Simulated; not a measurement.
System: Bi, space group Fd-3m (No. 227).

Starting cell:
```
CELL_PARAMETERS angstrom
0.00000 3.64700 3.64700
3.64700 0.00000 3.64700
3.64700 3.64700 0.00000
ATOMIC_POSITIONS crystal
Bi 0.12500 0.12500 0.12500
Bi 0.87500 0.87500 0.87500
```

Method: plane-wave DFT, scalar-relativistic PAW made under PBE with cores redone for the functional, no dispersion; the given relaxed cell is scaled uniformly, energy at zero smearing counts from the unscaled cell, pressure at the given Fermi-Dirac smearing is positive in compression. Level: PBE, no spin polarisation.

wave cutoff 420 eV; smearing width 0.1 eV; k mesh 12×12×12.

V(given) is 48.51 Å³/atom.

Predict the energy change per atom and pressure against V/V(given). The V/V(given) takes the values 0.88, 0.92, 0.96, 1.00, 1.04, 1.08, 1.12.

A third-order Birch–Murnaghan fit gives V0 = 48.35 Å³/atom, B0 = 28.6 GPa and B′ = 4.4. The energy change per atom is 74.22 meV at V/V(given) 0.88 and 53.46 meV at 1.12; the lowest computed point is at V/V(given) 1.00 (0.00 meV), and no other minimum shows. The pressure falls from 4.72 GPa at V/V(given) 0.88 to −2.58 GPa at 1.12, and changes sign near 1.00.

```
V/V(given)  energy change per atom (meV)  pressure (GPa)
      0.88                         74.22            4.72
      0.92                         29.60            2.76
      0.96                          6.26            1.19
      1.00                          0.00           -0.08
      1.04                          7.47           -1.10
      1.08                         26.01           -1.92
      1.12                         53.46           -2.58
```

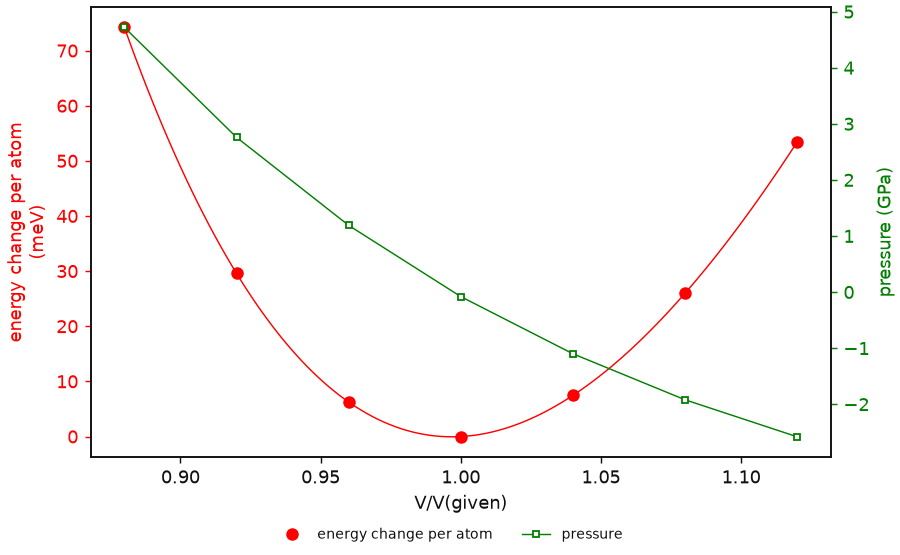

Run times: 7 timed runs behind this (PBE equation of state; inputs of 2 atoms) took 7.1 to 12 s of wall time each (median 9.6 s), on one thread (processor not recorded). The program was a development build.
